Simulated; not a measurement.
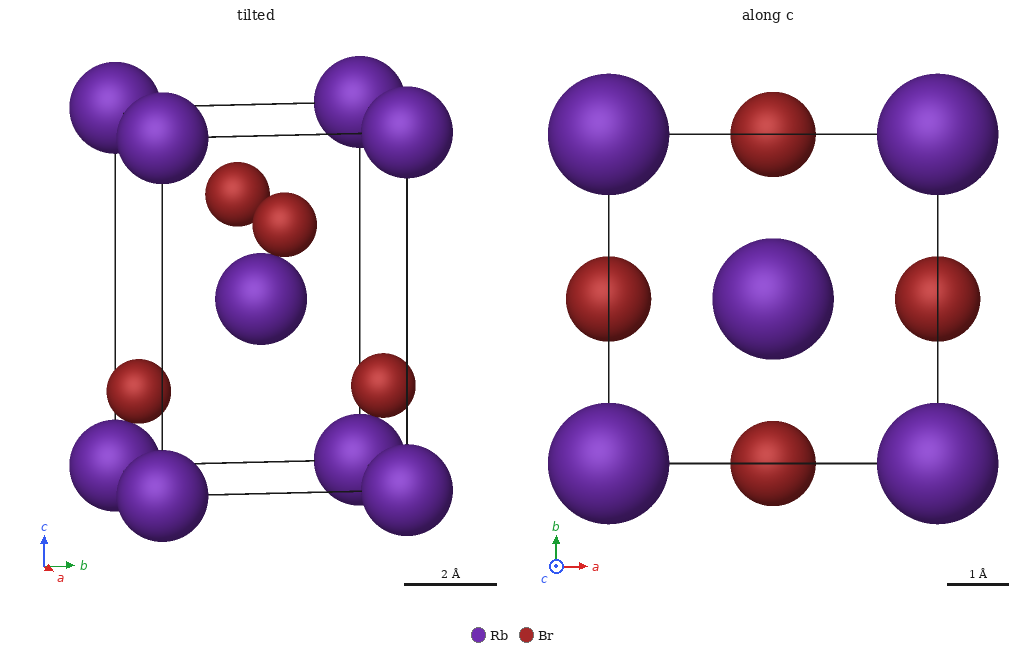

Spheres-only model, viewed slightly off an axis and along the c axis. The parallelepiped is the conventional unit cell.

RbBr, space group I-4m2 (No. 119), a = 5.472 Å, b = 5.472 Å, c = 7.923 Å, α = 90.00°, β = 90.00°, γ = 90.00°. Its origin is a structure type filled with these elements by a generator (whether the compound takes this form wasn't checked). The cell was then strained or its atoms displaced on purpose. The program was used for an electronic-structure calculation on it.

This one geometry was computed with an electronic-structure code (DFT, plane waves, PAW) at three levels of theory: HSE06, PBE and r2SCAN. It was relaxed with r2SCAN and then strained.

### How does the band gap change with the level of theory?

PBE: a gap of 4.03 eV, indirect; r2SCAN: a gap of 4.61 eV, indirect; HSE06: a gap of 5.13 eV, indirect.

### Collect the results in a table.

| level | cutoff (eV) | k-mesh of the run's cell | gap (eV) | pressure (GPa) |
| --- | --- | --- | --- | --- |
| HSE06 | 420 | 4×4×4 | 5.13 | -0.1 |
| PBE | 420 | 6×6×6 | 4.03 | 0.0 |
| r2SCAN | 500 | 6×6×6 | 4.61 | -0.2 |

Gaps are taken on the k-mesh, the band path or extra points of each run.

Wall-clock times with 2 atoms in the input: PBE single point, 6.5 s; r2SCAN single point, 16 s; HSE06 single point, 2.1 min. They ran on 4 threads (processor not recorded). Launch command: `dft run input.yaml --threads 4 --pin off --max-ram 3686MiB --backend cpu --events-out ev --progress --plain --runs-dir out`. This isn't a like-for-like benchmark. The program was a development build.
